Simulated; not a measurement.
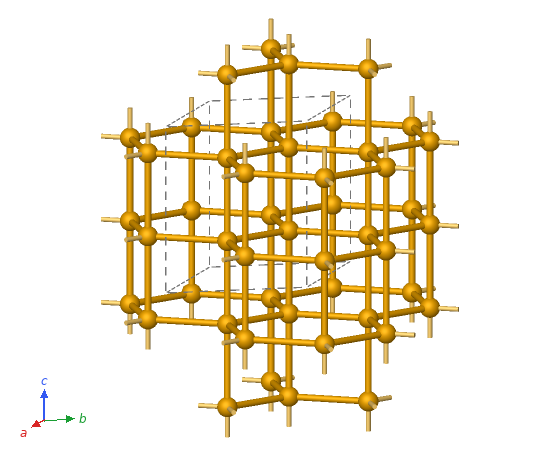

The picture shows a finite piece of the underlying net of a crystal structure, nodes on the atoms' positions. Nodes are coloured by topological kind. Edges to nodes outside the piece are drawn as stubs.

**What net is this?**

A uninodal 5-connected, three-periodic net. It is the bnn net, known from eclipsed honeycomb layers linked along c.

**Give point symbol and coordination sequence.**

4^6.6^4, sequence 5, 14, 29, 50, 77, 110.

Origin of the net. BiTe (space group P6_3/mmc, No. 194). Coordinates: coordinates from a relaxation with DFT PBEsol, scalar-relativistic, plane waves, PAW; the starting structure was generated, so it need not be a known form of this composition. Bonds are taken as Bi–Te below 3.6 Å. Atoms with one bond or none are removed and atoms with two bonds are replaced by edges, until no such atom is left. Bi and Te are 5-connected nodes.

The PBEsol cell relaxation behind this (4 atoms in its input) took 2.2 min on 4 threads of AMD EPYC (Zen 3), with a peak memory of 0.62 GiB. The host was shared, and the program was a development build.
